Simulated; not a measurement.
**SrTe: density, localisation and related maps**

```xyz
8
Lattice="6.5010 0.0000 0.0000 0.0000 6.5010 0.0000 0.0000 0.0000 6.5010" Properties=species:S:1:pos:R:3 pbc="T T T"
Sr    0.0000    0.0000    0.0000
Sr    3.2505    3.2505    0.0000
Sr    3.2505    0.0000    3.2505
Sr    0.0000    3.2505    3.2505
Te    3.2505    0.0000    0.0000
Te    0.0000    3.2505    0.0000
Te    0.0000    0.0000    3.2505
Te    3.2505    3.2505    3.2505
```

Space group Fm-3m; a generated structure, not necessarily the stable one; changed on purpose from its base cell (volume × 0.950 of the coarse rest volume).

Method: DFT PBEsol, scalar-relativistic, plane waves, PAW.

In a PAW calculation such maps are meaningful between the atoms, not at the nuclei.

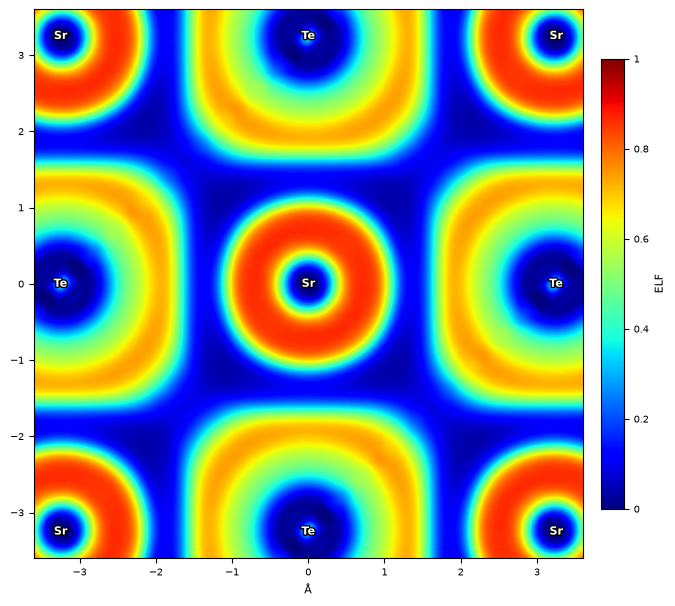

Figure 1. Electron localisation function on the (001) plane of the conventional cell.

> What does the map show?

Atoms in the plane: Sr and Te.
Sr–Te (3.25 Å): the ELF peaks at about 0.70 in the valence shell of Te, 1.3 Å from its nucleus, and drops to about 0.10 between the two atoms.
The features right at Sr lie inside the PAW spheres, where the map follows smoothed inner orbitals and isn't to be read closely.

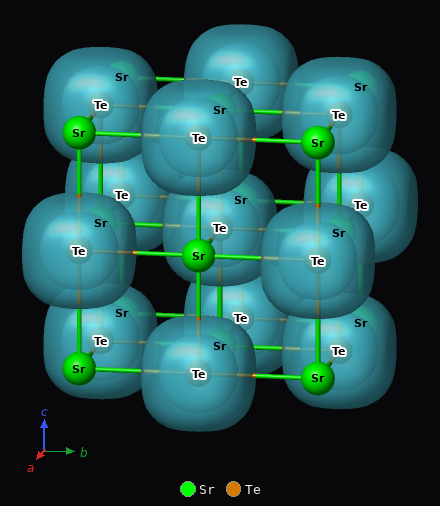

Figure 2. Isosurface of the ELF at 0.6 (cyan), seen slightly off an axis. Core shells and regions of very low density are left out. Sticks mark near contacts.

> Identify the bonds, lone pairs and shells in this picture.

The ELF exceeds this value in four regions wrapped around Te (the valence shell of each), counted in one cell of 8 atoms. Regions shared between cells count once.

> Does the calculation give a band gap?

It is gapped, with a Kohn–Sham gap of 1.4 eV at the computed k-points (the band edges may lie off the mesh, which would make the gap smaller).

Time and hardware: the PBEsol single point behind this (2 atoms in its input) took 5.5 s (wall time) on one thread of Arm Neoverse N1, with a peak memory of 0.32 GiB. Command: `dft run input.yaml --threads 1 --pin off --max-ram 1228MiB --backend cpu --events-out ev --progress --plain --runs-dir out`. The host was shared, so the time is rough. The program was a development build.
